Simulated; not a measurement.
**MoN: single-point calculation**

The run: single-point calculation of MoN (P6₃/mmc, 4 atoms in the cell). Method and program: DFT, PBE, plane waves, PAW, no spin polarisation.

The structure was built on a prototype by a generator; it need not be a known phase.

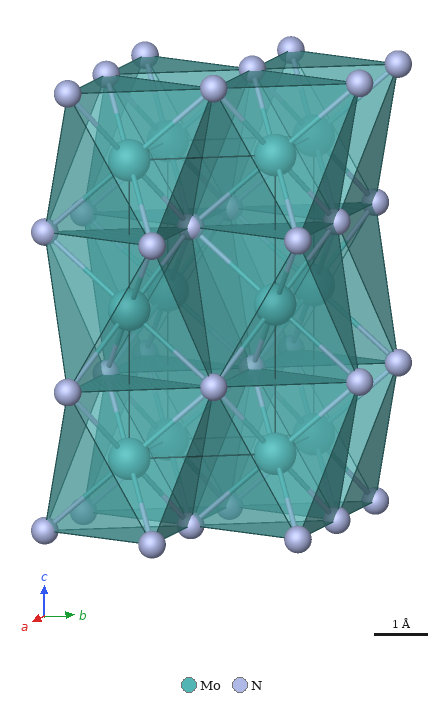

**Figure 1.** The structure as given in the input (polyhedral view of the cell of the calculation, seen slightly off an axis; polyhedra are completed across the faces of the cell).

## The input
```yaml
crystal:
  lattice:
    - [2.8569035017, 0.0, 0.0]
    - [-1.4284517508, 2.4741510087, 0.0]
    - [0.0, 0.0, 5.692530048]
  atoms:
    - { symbol: Mo, position: [0.0, 0.0, 0.0] }
    - { symbol: "N", position: [0.3333333333, 0.6666666667, 0.25] }
    - { symbol: Mo, position: [0.0, 0.0, 0.5] }
    - { symbol: "N", position: [0.6666666667, 0.3333333333, 0.75] }
basis:
  ecutwfc: 420
kpoints:
  mp_grid: { grid: [15, 15, 9] }
hamiltonian:
  xc: pbe
scf:
  occupations: { method: gaussian, width: 0.1 }
  convergence: { dr2_threshold: 1.0e-05 }
output:
  forces: true
  eigenvalues: true
  stress: true
```

Hardware: 2 threads of Intel Xeon (Granite Rapids), 16 GiB of memory available, shared host.

Launch command:
```bash
dft run input.yaml --threads 2 --pin off --max-ram 4096MiB --backend cpu --events-out ev --progress --plain --runs-dir out
```

## Log
```
Warning: scf.convergence.dr2_threshold = 1e-5 eV is looser than this run's default, which is 1e-7 eV or tighter. The error in the forces grows as the threshold's square root, so leave the key out unless less accurate forces are enough
Warning: output.stress: scf.convergence.dr2_threshold = 1e-5 eV is looser than the 4e-10 eV advised for a printed stress (1e-10 eV for each atom of the cell: 4). What an SCF threshold leaves in a stress goes as its square root, and in the free energy as the threshold itself, and one threshold admits the most on a small cell: of the crystals measured, under no hybrid functional and no lock of the moments, on runs that ended without the residual-converged pass, on stresses that held no estimate of that error, the worst erred by over 100 MPa in a component at 1e-7 eV an atom and by under 5 at 1e-10. Set scf.convergence.dr2_threshold to 4e-10 eV or tighter. The threshold is an SCF's pass mark: one that does not reach it within its budget of iterations ends unconverged, or closes short of it on a stop that the run arms, and scf.convergence.dr2_threshold's page says what that costs each kind of run
Engine: dft, x86_64-unknown-linux-gnu
Pseudopotentials: kind: paw
Pseudopotential: Mo, paw, valence charge 14, recommended cutoff 420 eV (normal), Mo.paw
Pseudopotential: N, paw, valence charge 5, recommended cutoff 420 eV (normal), N.paw
Functional definition: PBE
  parameter kappa = 0.804
  parameter beta = 0.06672455060314922
  exchange = pbe_x(kappa = kappa, mu = beta*pi^2/3)
  correlation = pbe_c(beta = beta)
Crystal: 4 atoms, lattice volume = 40.237 Å³
Basis set: ecut = 420 eV, 799 PW (Γ), exchange–correlation on 40×40×80 points (8 copies of the dense FFT grid, shifted against one another)
Bands: 23, of which v1, the nominal top of the filled ones, is band 19 counted from 1 (18 counted from 0)
Symmetry: 24 space group operations
Space group: P63/mmc (ITA 194), of the structure as read, at distance tolerance 3.4e-5 Å
k-points: 135 of 2025
Non-local potential: Mo, projectors of the file, l = 0: 3, l = 1: 2, l = 2: 2, l = 3: 1
Non-local potential: N, projectors of the file, l = 0: 2, l = 1: 2, l = 2: 1
PAW form: soft (Blöchl's): semilocal exchange-correlation on the pseudo side does not see the compensation charge
PAW one-centre angular grid: Mo, 590 points (default); XC on 64 Gauss nodes
PAW one-centre angular grid: N, 110 points (default); XC on 64 Gauss nodes
Initial density: superposition of atomic densities (neutral atoms: chi_scale 0, normalization atom), corrected by the library's trained network
Initial wavefunctions: pseudopotential atomic-orbital guess
Functional: x = pbe(κ = 0.804, μ = 0.2195149727645171), c = pbe(β = 0.06672455060314922)
SCF iter   1: F=—  HF=-10681.620010 eV  |F-HF|=—  |Δ(HF+E_count)|=         —  Δρ=5.11e-3  dr2=1.01e-2  ethr=1.77e-3  ⟨swp⟩=5.1  Hψ=13544  notcnv=0
preconditioner: auto → Kerker (q_TF=auto, 2.702 Å⁻¹)  [metal: Δε(μ)=0.004 eV  Ē_g=8.389 eV  σ=0.100 eV  W_gap=0.02  n_scr=10 (ndim 8)  ℏωp=27.5 eV  f_vac=0.000  D(μ)=1.95/eV (n_scr^D=22)]
SCF iter   2: F=—  HF=-10681.619337 eV  |F-HF|=—  |Δ(HF+E_count)|=   6.73e-4  Δρ=2.56e-3  dr2=2.41e-3  ethr=2.66e-5  ⟨swp⟩=1.3  Hψ=4329  notcnv=0
SCF iter   3: F=—  HF=-10681.619236 eV  |F-HF|=—  |Δ(HF+E_count)|=   1.00e-4  Δρ=5.18e-4  dr2=1.05e-4  ethr=6.34e-6  ⟨swp⟩=2.1  Hψ=4298  notcnv=0
iter 4 did not close the SCF: its close was put off for the readings that it lacked (scf_convergence_deferred on its scf_iter line)
SCF iter   4: F=-10681.619216 eV  HF=-10681.619217 eV  |F-HF|=7.13e-7  |Δ(HF+E_count)|=   1.96e-5  Δρ=1.01e-4  dr2=3.76e-6  ethr=2.77e-7  ⟨swp⟩=2.6  Hψ=4984  notcnv=0
iter 5 did not close the SCF: its close was put off for the readings that it lacked (scf_convergence_deferred on its scf_iter line)
SCF iter   5: F=-10681.619217 eV  HF=-10681.619217 eV  |F-HF|=2.21e-8  |Δ(HF+E_count)|=   2.49e-8  Δρ=2.15e-5  dr2=1.23e-7  ethr=9.90e-9  ⟨swp⟩=2.1  Hψ=4759  notcnv=0
SCF iter   6: F=-10681.619217 eV  HF=-10681.619217 eV  |F-HF|=1.07e-9  |Δ(HF+E_count)|=   1.96e-8  Δρ=3.77e-6  dr2=4.83e-9  ethr=3.24e-10  ⟨swp⟩=2.2  Hψ=8803  notcnv=0
SCF 1 converged in 6 iterations: F = -10681.619217 eV  dr2 = 4.83e-9
  greatest PAW one-centre occupation: 0.998 electrons in one spin orbital (limit 2), on the Mo atom at site 0 (counted from 0), in its partial waves of l = 0
```

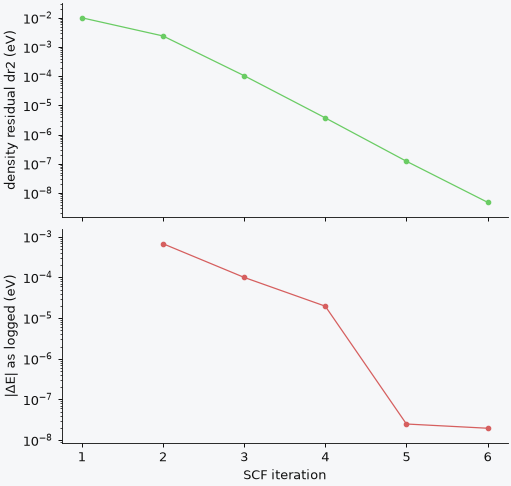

**Figure 2.** Convergence of the self-consistent field: density residual dr2 and size of the energy change against the SCF iteration. The residual falls at every step.

```
SCF converged after 6 iterations
Free energy (F): -10681.619217 eV
Harris-Foulkes:  -10681.619217 eV  (|F-HF|=1.07e-9)
Internal energy: -10681.609252 eV  (E = F + TS)
E sigma→0 (E₀):  -10681.614234 eV
Entropy (-TS):   -0.009964 eV (-2.491 meV/atom)
Fermi energy:    20.913909 eV
--- Per-component energies (eV) ---
  E_band       = -34.871849
  E_kinetic    = 1147.460584
  E_local      = -1749.515859  (includes V_loc(G=0)·N_el)
  E_nonlocal   = 375.383327
  E_hartree    = 564.906561
  E_xc         = -488.743098
  E_vxc        = -613.202853  (∫ρ·V_xc dr)
  E_paw        = -6656.209086  (= ΣΔE_a)
  E_vpaw       = -324.810800  (= ΣTr[D̂ρ^β])
  E_aug_tail   = 0.000204  (compensation charges beyond the density's cutoff)
  E_ewald      = -3874.891884
  E_smearing   = -0.009964  (= −TS)
  E_closure    = 0.000000  (closes the sum)
  Σ components = -10681.619217   (vs F -10681.619217, Δ=0.00e0)
--- Forces (eV/Å), atoms counted from 1 ---
  atom   1  Mo     0.00000000    -0.00000000    -0.00000000
  atom   2  N      0.00000000     0.00000000     0.00000000
  atom   3  Mo     0.00000000     0.00000000     0.00000000
  atom   4  N     -0.00000000    -0.00000000    -0.00000000
  max |Σ_I F_I| component: 3.70e-17 eV/Å
--- Stress (GPa, compression-positive) ---
        0.000334      -0.000000       0.000000
       -0.000000       0.000334      -0.000000
        0.000000      -0.000000       0.000282
  P = ⅓ Tr σ = 0.0003 GPa (0.003 kbar)
--- Band table (eV; the first three rows and the last of 135) ---
  k-point 0: bands = ["-41.1910", "-41.1112", "-15.8799", "-15.0548", "-14.7449", "-14.7449", "-14.6745", "-14.6745", "3.3537", "5.4573", "12.0824", "15.2653", "15.2653", "15.7653", "17.2751", "18.7190", "18.7190", "19.1252", "19.1252", "19.7285", "19.7285", "22.0751", "22.3498"]
  k-point 1: bands = ["-41.1886", "-41.1137", "-15.8564", "-15.0812", "-14.7428", "-14.7428", "-14.6766", "-14.6766", "3.4085", "5.3781", "12.1931", "15.3173", "15.3173", "15.6187", "17.4055", "18.2323", "18.2323", "19.5844", "19.5844", "19.7637", "19.7637", "21.8520", "22.3629"]
  k-point 2: bands = ["-41.1817", "-41.1207", "-15.7882", "-15.1567", "-14.7367", "-14.7367", "-14.6827", "-14.6827", "3.5678", "5.1594", "12.5053", "15.2404", "15.4723", "15.4723", "17.6111", "17.6111", "17.7533", "19.8649", "19.8649", "20.0770", "20.0770", "21.2700", "22.4587"]
  k-point 134: bands = ["-40.9995", "-40.9868", "-15.4201", "-15.4201", "-15.3931", "-15.3931", "-15.3022", "-15.1818", "5.3700", "5.3700", "13.1617", "13.1617", "14.6612", "14.6612", "14.8018", "15.3871", "19.2839", "19.2839", "21.9668", "22.2570", "22.2570", "22.2939", "23.1035"]
```

## Summary

| quantity | value |
| --- | --- |
| outcome | converged |
| space group (tolerance 0.01 Å) | P6₃/mmc (194) |
| electrons treated | 38 |
| free energy | −10681.6192 eV |
| Fermi energy | 20.914 eV |
| gap on the k-point mesh | none (metallic) |
| pressure | 0.00 GPa |
| largest force (length of the vector) | under 0.001 eV/Å |
| wall time | 1.4 s (CPU time 2.7 s) |
| peak memory | 0.43 GiB |

## Notes

Settings chosen away from the usual ones: scf.convergence.dr2_threshold set to 1e-05. These settings are looser than, or depart from, a standard set-up, so the numbers are not reference values for this system. The program warns: the SCF threshold is loose for the printed forces; the SCF threshold is looser than advised for the printed stress.
